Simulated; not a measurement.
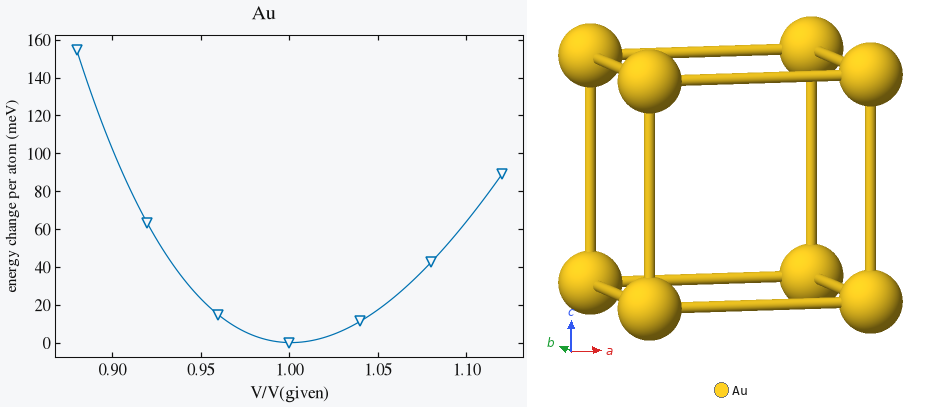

The picture above shows the energy change per atom against V/V(given) for Au, space group Pm-3m (No. 221). The conventional cell is drawn beside the plot.

Structure:
```
CELL_PARAMETERS angstrom
2.69426 0.00000 0.00000
0.00000 2.69426 0.00000
0.00000 0.00000 2.69426
ATOMIC_POSITIONS crystal
Au 0.00000 0.00000 0.00000
```

Computed with an electronic-structure code: plane-wave DFT, scalar-relativistic PAW made under PBE with cores redone for the functional, no dispersion; the given relaxed cell is scaled uniformly, energy at zero smearing counts from the unscaled cell, pressure at the given Fermi-Dirac smearing is positive in compression. Level: PBEsol, no spin polarisation.

wave cutoff 420 eV; smearing width 0.1 eV; k mesh 13×13×13.

V(given) is 19.56 Å³/atom.

From this curve and the settings, what does the calculation give for the pressure at the same points?

The pressure falls from 23.98 GPa at V/V(given) 0.88 to −10.82 GPa at 1.12, and changes sign near 1.00.

```json
{"V/V(given)": "0.88", "pressure (GPa)": "23.98"}
{"V/V(given)": "0.92", "pressure (GPa)": "13.85"}
{"V/V(given)": "0.96", "pressure (GPa)": "6.05"}
{"V/V(given)": "1.00", "pressure (GPa)": "0.02"}
{"V/V(given)": "1.04", "pressure (GPa)": "-4.61"}
{"V/V(given)": "1.08", "pressure (GPa)": "-8.14"}
{"V/V(given)": "1.12", "pressure (GPa)": "-10.82"}
```

Run times: 7 timed runs behind this (PBEsol equation of state) took 0.83 to 1.3 s of wall time each (median 0.87 s), on 2 threads (processor not recorded). The program was a development build.
